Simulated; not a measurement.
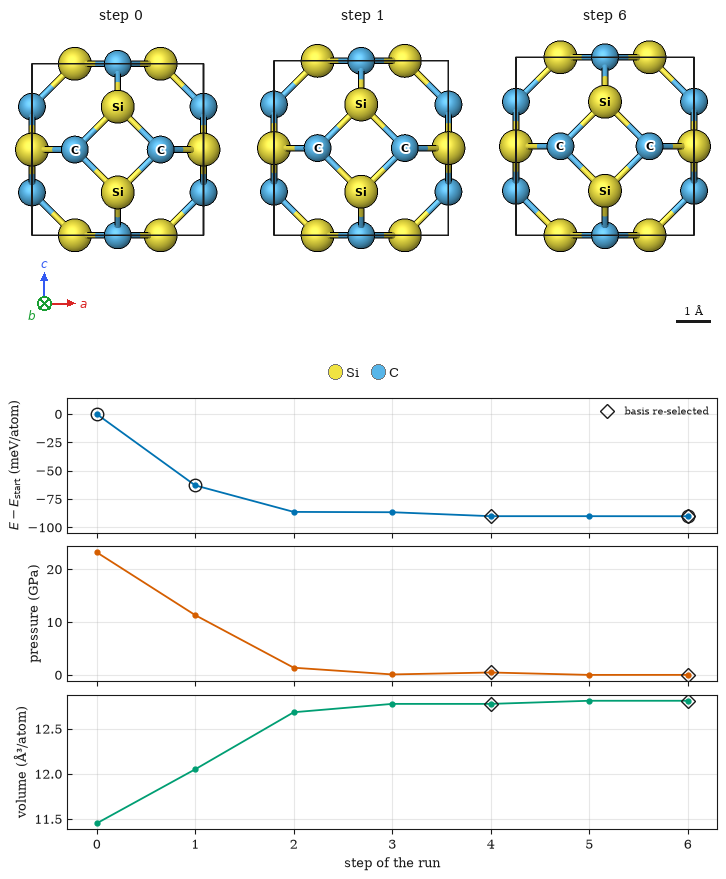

Frames of a relaxation of a crystal of SiC (a generated structure, set up in Pm-3n) (coarse preliminary run), marked on the history of the run. Style: ball-and-stick. Shown: the cell of the calculation, along the b axis.

Computed with DFT PBE, scalar-relativistic, plane waves, PAW. Settings: plane-wave cutoff 420 eV; k-point mesh 4 × 4 × 4; occupations gaussian; smearing width 0.1 eV; no spin polarisation; cell and atoms relaxed; force threshold 0.04 eV/Å; at most 70 steps.

What happens along the run?

After 4 accepted moves (6 points after the start) the energy has fallen by 90.1 meV per atom. All forces vanish by symmetry, so only the cell relaxes. Pressure: 23.22 GPa at the start and 0.02 GPa at the end. The SCF was repeated twice at an unchanged geometry on a basis and grid sized afresh for the cell, which shifted the energy by 3.5 meV per atom at most. No atom moves by more than 0.005 Å relative to the cell. The drawn cell changes as follows: a = b = c 5.160 → 5.357 Å (+3.8 %); the volume changes by +11.9 %. Near-neighbour distances that change, for instance: C–Si 1.825 → 1.894 Å. The space group stays Pm-3n (No. 223). Energy changes below include the shifts from bases selected anew. From step 0 to 1: volume +5.2 %, energy −62.9 meV per atom. From step 1 to 6: volume +6.3 %, energy −27.2 meV per atom.

Run time: the PBE cell relaxation behind this (12 atoms in its input) took 40 s of wall time on one thread of Intel Xeon Platinum 8259CL (Skylake/Cascade Lake), with a peak memory of 0.43 GiB. The command was `dft run input.yaml --threads 1 --pin off --max-ram 2048MiB --backend cpu --events-out ev --progress --plain --runs-dir out`. The host was shared, so the time is rough. The program was a development build.
